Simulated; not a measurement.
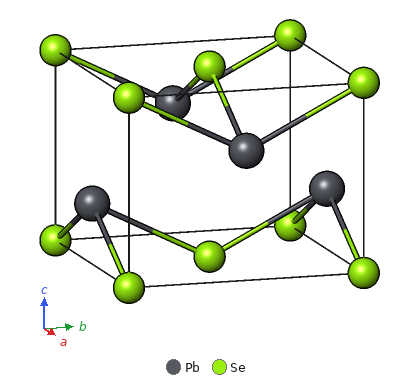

Structure drawing (ball-and-stick), viewed slightly off an axis. The edges of the conventional unit cell are marked. Cell: a = 5.35 Å, b = 5.35 Å, c = 4.22 Å, α = 90.00°, β = 90.00°, γ = 90.00°.

Provenance: a structure type filled with these elements by a generator (whether the compound takes this form wasn't checked). Earlier steps of the study may have refined or changed the cell and positions. A calculation with the program used it as input.

> Caption:

The solid is PbSe. Space group P4/nmm (No. 129), lattice primitive tetragonal. Atoms per cell: 4 (2 Pb, 2 Se). Each Pb has four Se at about 3.0 Å. The Se atoms are each bonded to four Pb in a distorted tetrahedral arrangement at about 3.0 Å. The contacts within bonding distance build PbSe layers parallel to (001).

Theory: DFT PBE, scalar-relativistic, plane waves, PAW. Numerical settings: a plane-wave cutoff of 420 eV, Brillouin-zone sampling on a 6×6×8 mesh, Gaussian smearing of 0.05 eV, no spin polarisation.

> Predict the gap.

A semiconductor at this level, with a gap of 0.43 eV, indirect.

> List the Bader charges.

Pb +0.84 e; Se -0.84 e.

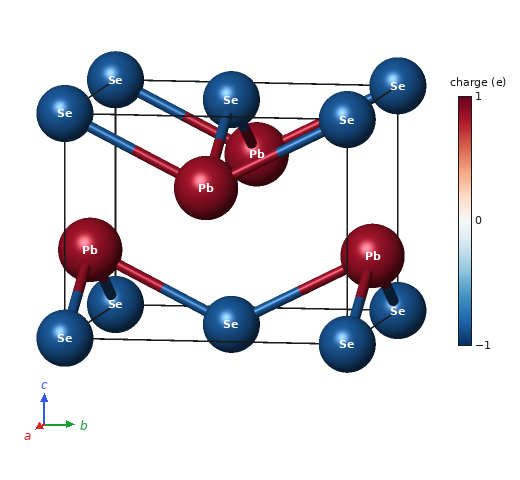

The atoms coloured by those charges. The run's cell of 4 atoms is drawn.

> Are forces and stress small enough to call this relaxed?

Yes. All forces vanish to within 0.01 eV/Å. The pressure is 0.0 GPa, close to zero.

Cost: the PBE single point behind this (4 atoms in its input) needed 42 s on 2 threads of Arm Neoverse V2, with a peak memory of 0.66 GiB. The command was `dft run input.yaml --threads 2 --pin off --max-ram 2662MiB --backend cpu --events-out ev --progress --plain --runs-dir out`. The host was shared, so the time is rough. The program was a development build.
